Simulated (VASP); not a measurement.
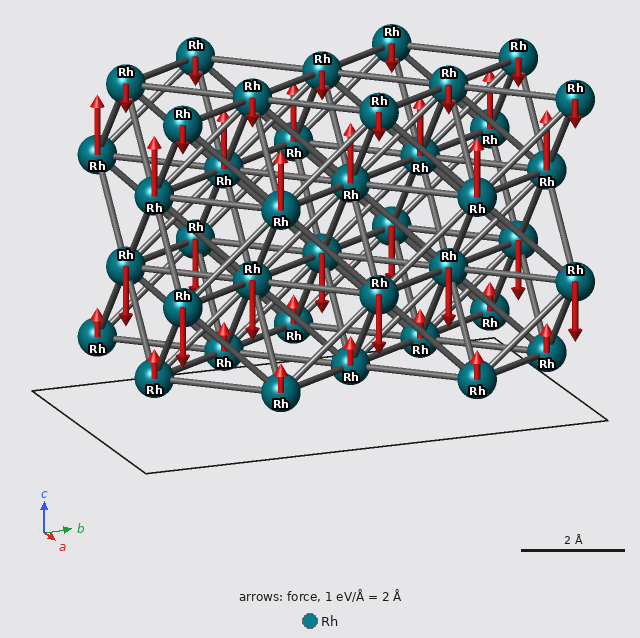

Starting geometry of a slab of composition Rh with the computed forces as red arrows. Style: ball-and-stick. Shown: the 2 × 1 repeat of the cell, outlined in the plane, without the vacuum, slightly off an axis.

The run lets the atoms move in a fixed cell.

Method: VASP, Kohn-Sham DFT of a periodic cell, PBE, VASP PAW PBE potentials, recommended.

Input
```
ALGO = Normal
DIPOL = 0.5 0.5 0.500
EDIFF = 1E-6
EDIFFG = -0.02
ENCUT = 520
GGA = PE
IBRION = 2
IDIPOL = 3
ISIF = 2
ISMEAR = 1
KPAR = 4
LASPH = True
LCHARG = False
LDIPOL = True
LREAL = False
LWAVE = False
NELM = 120
NSW = 90
PREC = Accurate
SIGMA = 0.1
```

Run as
```bash
cat potpaw_PBE.64/Rh_pv/POTCAR > POTCAR
mpirun -np 4 vasp_std > vasp.out
```

Q: Is this structure relaxed? If not, where do the atoms go?

A: It isn't relaxed: the largest force vector, on Rh atoms, is 0.60 eV/Å. The atoms end up moving mostly along the starting forces (cosine between the two patterns 1.00). The largest moves relative to the structure's centre, 0.036 Å, are those of Rh atoms. The cell stays as it was. Among the contacts that change: Rh–Rh 2.664 → 2.714 Å, Rh–Rh 2.719 → 2.769 Å, Rh–Rh 2.664 → 2.624 Å, Rh–Rh 2.719 → 2.680 Å. Over 5 geometry steps the energy falls by 0.140 eV per cell of the calculation. Largest force component: 0.6 eV/Å at the start, 0.018 eV/Å at the end.

Time and hardware: the PBE relaxation behind this (20 atoms in its input) needed 3 h (wall time) on 4 MPI ranks of Intel Xeon 6975P-C (Granite Rapids). The host was shared with other jobs.
